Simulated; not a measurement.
# TiPbO₃: what the fields show

Input

```
crystal:
  lattice:
    - [3.9674017265, 0.0, 0.0]
    - [0.0, 3.9674017265, 0.0]
    - [0.0, 0.0, 3.9674017265]
  atoms:
    - { symbol: Pb, position: [0.0, 0.0, 0.0] }
    - { symbol: Ti, position: [0.5, 0.5, 0.5] }
    - { symbol: O, position: [0.0, 0.5, 0.5] }
    - { symbol: O, position: [0.5, 0.5, 0.0] }
    - { symbol: O, position: [0.5, 0.0, 0.5] }
basis:
  ecutwfc: 420
  ecutrho_ratio: 4
kpoints:
  mp_grid: { grid: [6, 6, 6] }
  band_path:
    path:
      - [[0.0, 0.0, 0.0], [0.0, 0.5, 0.0], [0.5, 0.5, 0.0], [0.0, 0.0, 0.0], [0.5, 0.5, 0.5], [0.0, 0.5, 0.0]]
      - [[0.5, 0.5, 0.5], [0.5, 0.5, 0.0]]
    npoints: 10
hamiltonian:
  xc: pbe
scf:
  occupations: { method: gaussian, width: 0.05 }
output:
  forces: true
  stress: true
  eigenvalues: true
  populations: true
  eigenstates:
    nscf_kmesh: { grid: [8, 8, 8] }
    de_dk: true
    e_range: [-2.5, 4.156071726535]
  write_density: true
  write_potential: true
  elf: true
  volumetric_format: npy
magnetization:
  noncollinear: true
  spin_orbit: true
```

Launched as:

```sh
dft run input.yaml --threads 8 --pin off --max-ram 15360MiB --backend cpu --events-out ev --progress --plain --runs-dir out
```

Below, planes, directions and counts refer to the conventional cell (a = 3.97 Å, b = 3.97 Å, c = 3.97 Å, α = 90.00°, β = 90.00°, γ = 90.00°).

Space group Pm-3m; started from the perovskite prototype.

Theory: DFT PBE, spin-orbit coupling, plane waves, PAW.

In a PAW calculation such maps are meaningful between the atoms, not at the nuclei.

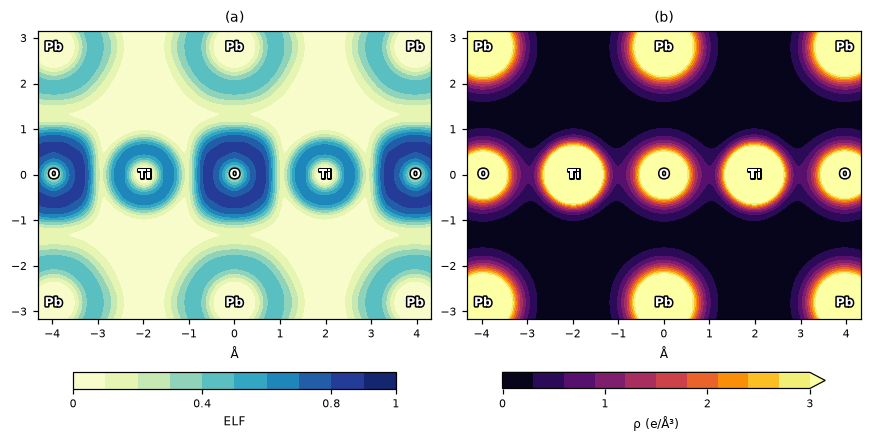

Figure 1. (a) electron localisation function; (b) valence electron density on the (110) plane of the conventional cell.

### What do the fields say about this system?

Atoms in the plane: Pb, Ti and O.
Ti–O (1.98 Å): ρ is about 0.66 e/Å³ halfway; the ELF peaks at about 0.85 in the valence shell of O, 0.6 Å from its nucleus, and is about 0.20 at the midpoint; no shared electron pair shows on this line.
Pb–O (2.81 Å): ρ at the midpoint is about 0.18 e/Å³; the ELF is about 0.10 at the midpoint (no shared electron pair shows on this line).
Between the atoms the lowest density in this plane is 0.04 e/Å³.
The features right at Ti lie inside the PAW spheres, where the map follows smoothed inner orbitals and isn't to be read closely.

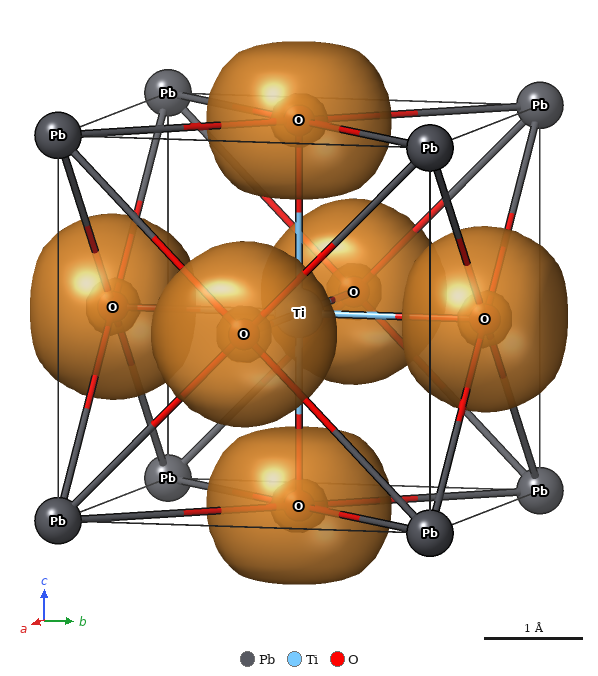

Figure 2. Isosurface of the ELF at 0.6 (orange), seen slightly off an axis. Only the valence region is drawn (cores and ρ < 0.01 e/Å³ removed). Sticks mark near contacts.

### Identify the bonds, lone pairs and shells in this picture.

At this value the surface marks out three regions wrapped around O (the valence shell of each), counted in one cell of 5 atoms. Regions shared between cells count once.

### Does the calculation give a band gap?

It is gapped, with a Kohn–Sham gap of 1.6 eV at the computed k-points (the band edges may lie off the mesh, which would make the gap smaller).

Timing: the PBE single point with spin-orbit coupling behind this (5 atoms in its input) needed 15 s on 8 threads of AMD EPYC (Zen 3), with a peak memory of 0.95 GiB. The host was shared, and the program was a development build.
